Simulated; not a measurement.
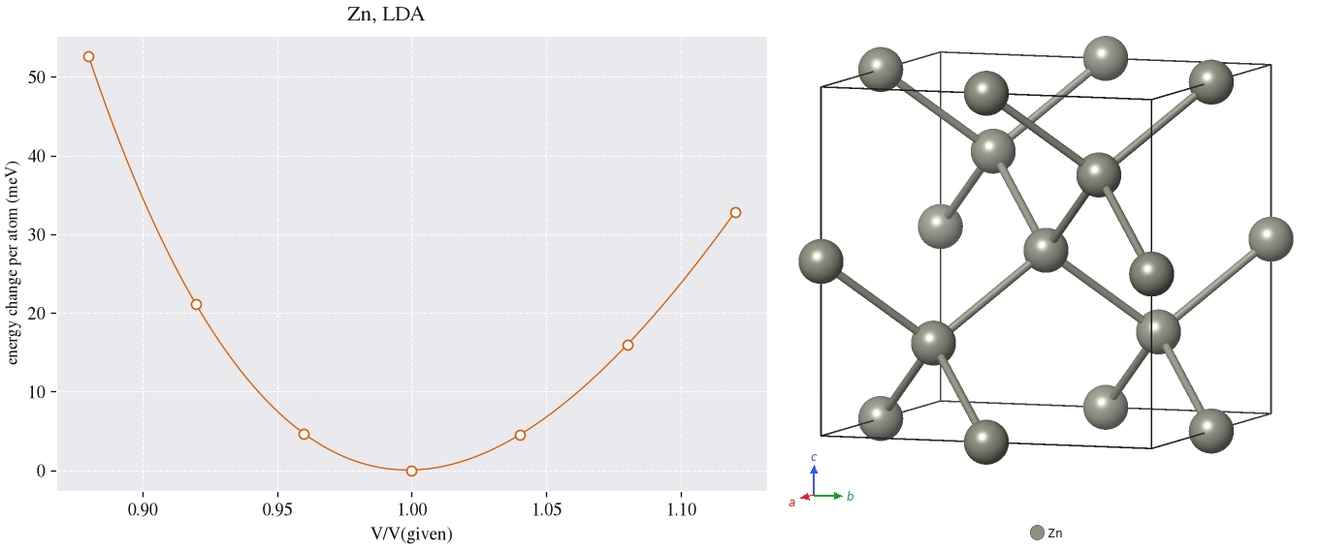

The figure shows the energy change per atom against V/V(given) for Zn, space group Fd-3m (No. 227). The conventional cell is drawn beside the plot.

Starting cell:
```cif
data_structure
_symmetry_space_group_name_H-M 'P 1'
_symmetry_Int_Tables_number 1
_cell_length_a 3.9239
_cell_length_b 3.9239
_cell_length_c 3.9239
_cell_angle_alpha 60.000
_cell_angle_beta 60.000
_cell_angle_gamma 60.000
_cell_volume 42.72
loop_
_atom_site_label
_atom_site_type_symbol
_atom_site_fract_x
_atom_site_fract_y
_atom_site_fract_z
_atom_site_occupancy
Zn1 Zn 0.12500 0.12500 0.12500 1
Zn2 Zn 0.87500 0.87500 0.87500 1
```

How it was computed, with an electronic-structure code: plane-wave DFT, scalar-relativistic PAW made under PBE with cores redone for the functional, no dispersion; the given relaxed cell is scaled uniformly, energy at zero smearing counts from the unscaled cell, pressure at the given Fermi-Dirac smearing is positive in compression. Level: LDA, no spin polarisation.

```
       setting     value
   wave cutoff    420 eV
smearing width    0.1 eV
        k mesh  11×11×11
```

V(given) is 21.36 Å³/atom.

From this curve and the settings, what does the calculation give for the pressure at the same points?

The pressure falls from 7.57 GPa at V/V(given) 0.88 to −3.51 GPa at 1.12, and changes sign near 1.00.

```
V/V(given)  pressure (GPa)
      0.88            7.57
      0.92            4.42
      0.96            1.95
      1.00            0.02
      1.04           -1.47
      1.08           -2.62
      1.12           -3.51
```

Cost: 7 timed runs behind this (inputs of 2 atoms) needed 0.46 to 0.8 s of wall time each (median 0.47 s), on 2 threads of AMD EPYC 9R45 (Zen 5). Launch command: `dft run input.yaml --threads 2 --pin off --max-ram 5120MiB --backend cpu --events-out ev --progress --plain --runs-dir out`. The hosts were shared, so the times are rough. The program was a development build.
